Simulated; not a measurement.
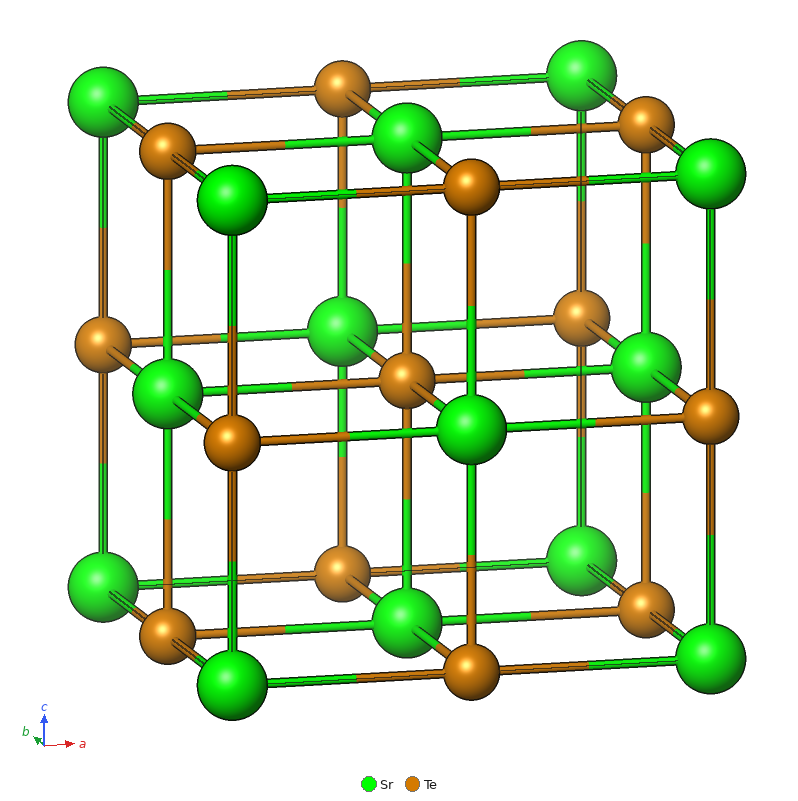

Ball-and-stick representation of a periodic structure, projected slightly off an axis. One conventional unit cell is outlined, and atoms on its boundary appear in each equivalent place. Cell: a = 6.55 Å, b = 6.55 Å, c = 6.55 Å, α = 90.00°, β = 90.00°, γ = 90.00°.

The structure is a generated cell, made by putting these elements into a known structure type (the compound may or may not exist in this form); no relaxation was done. It went into a calculation with the program.

### In words:

The formula is SrTe. The structure has Fm-3m (No. 225) symmetry and a face-centred cubic lattice. Prototype: rock salt (NaCl type). Atoms per cell: 8 (4 Sr, 4 Te). Sr is linked to six Te in an octahedral arrangement at about 3.3 Å. The Te atoms are each bonded to six Sr in an octahedral arrangement at about 3.3 Å. The bonds build a three-dimensional framework.

Theory: DFT, PAW plane waves, LDA. Numerical settings: plane waves up to 420 eV, k-points about 0.24 Å⁻¹ apart, cold smearing of 0.01 eV, no spin polarisation.

### What does the calculation say: metal or gapped?

A semiconductor at this level, with a gap of 1.53 eV on the k-mesh.

### Predict the Bader charges.

Sr +1.37 e; Te -1.37 e.

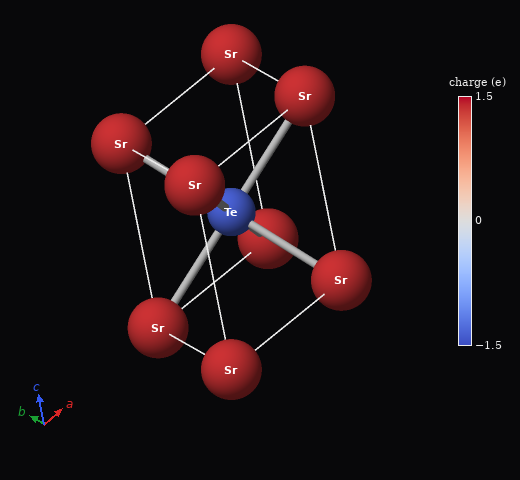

The atoms coloured by those charges. The run's cell of 2 atoms is drawn, so axes and origin can differ from the first picture.

### Are forces and stress small enough to call this relaxed?

Nearly. All forces vanish to within 0.01 eV/Å. The pressure is -0.5 GPa, so the cell would contract.

Time and hardware: the run behind this (2 atoms in its input) took 9.9 s (wall time) on one thread (processor not recorded). The program was a development build.
